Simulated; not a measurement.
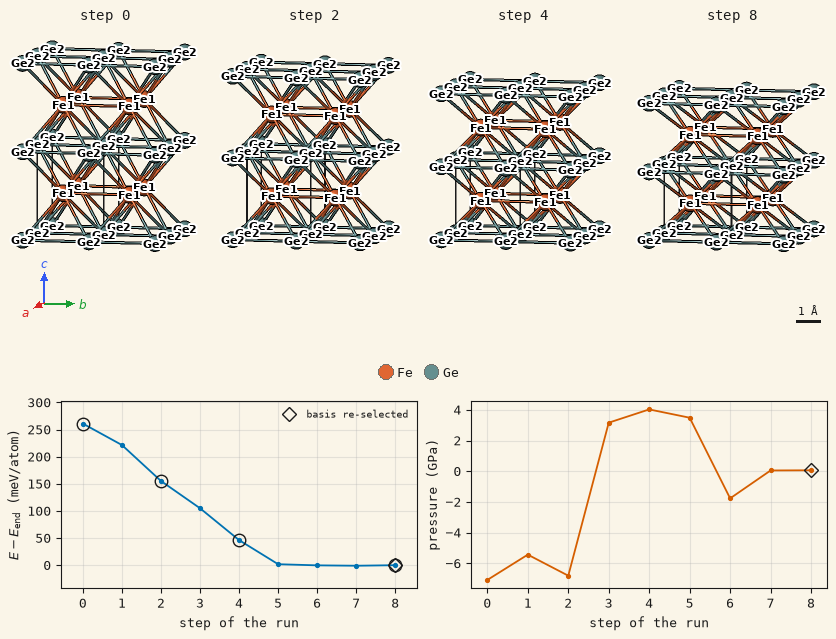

Frames of a relaxation of a crystal of FeGe (built on the CuAu (L1_0)_123 type) (coarse preliminary run), marked on the history of the run. A ball-and-stick model of the cell of the calculation, repeated 2 × 2 × 2 with one cell outlined, seen slightly off an axis.

Case: CuAu (L1_0) type (P4/mmm, No. 123).

Computed with DFT PBE, scalar-relativistic, plane waves, PAW.

The input:
```yaml
crystal:
  lattice:
    - [2.8514758953, 0.0, 0.0]
    - [0.0, 2.8514758953, 0.0]
    - [0.0, 0.0, 3.7374701913]
  atoms:
    - { symbol: Fe, position: [0.5, 0.5, 0.5], spin: 2.98 }
    - { symbol: Ge, position: [0.0, 0.0, 0.0] }
basis:
  ecutwfc: 420
kpoints:
  mp_grid: { grid: [6, 6, 6] }
hamiltonian:
  xc: pbe
scf:
  occupations: { method: gaussian, width: 0.1 }
  lower_state_search: "off"
output:
  forces: true
  stress: true
  eigenvalues: true
  populations: true
magnetization:
  spin_polarized: true
relax:
  adjacent_minimum: "off"
  f_tol: 0.04
  max_steps: 70
  cell: { stress_tol: 0.4 }
```

Command:
```bash
dft run input.yaml --threads 1 --pin off --max-ram 2560MiB --backend cpu --events-out ev --progress --plain --runs-dir out
```

**Describe the path.**

The atoms keep their places relative to the cell (all moves are under 0.005 Å). The drawn cell changes as follows: a = b 2.851 → 2.898 Å (+1.6 %), c 3.737 → 2.899 Å (−22.4 %); the volume changes by −19.9 %. Some distances before and after: Fe1–Ge2 2.749 → 2.510 Å, Ge2–Ge2 2.851 → 2.898 Å, Fe1–Fe1 2.851 → 2.898 Å. The space group (tolerance 0.01 Å) goes from P4/mmm (No. 123) to Pm-3m (No. 221). Over 7 accepted moves (8 points after the start) the energy falls by 261 meV per atom. All forces vanish by symmetry, so only the cell relaxes. The pressure goes from −7.08 to 0.06 GPa. At 1 point the geometry stayed and the basis and grid were re-selected for the new cell (energy shift of 1.0 meV per atom at most each time). The program noted that the starting moments weren't kept. The run may lie on a higher electronic state than the lowest, so the end point isn't shown to be the ground-state structure. From step 0 to 2: volume −14.6 %, energy −106 meV per atom. From step 2 to 4: volume −8.0 %, energy −109 meV per atom. From step 4 to 8: volume +2.0 %, energy −46.3 meV per atom.

| step | E − E(0), meV/atom | pressure, GPa | volume, Å³/atom | note |
| --- | --- | --- | --- | --- |
| 0 | 0.00 | -7.08 | 15.195 |  |
| 1 | -39.48 | -5.43 | 14.089 |  |
| 2 | -105.79 | -6.80 | 12.972 |  |
| 3 | -156.03 | 3.16 | 12.084 |  |
| 4 | -214.73 | 4.03 | 11.940 |  |
| 5 | -259.19 | 3.49 | 11.964 |  |
| 6 | -261.28 | -1.77 | 12.294 |  |
| 7 | -261.98 | 0.05 | 12.173 |  |
| 8 | -261.01 | 0.06 | 12.173 | same geometry, new basis |

Time and hardware: the PBE cell relaxation behind this (2 atoms in its input) took 63 s of wall time on one thread of Intel Xeon 6975P-C (Granite Rapids), with a peak memory of 0.44 GiB. The host was shared with other jobs. The program was a development build.
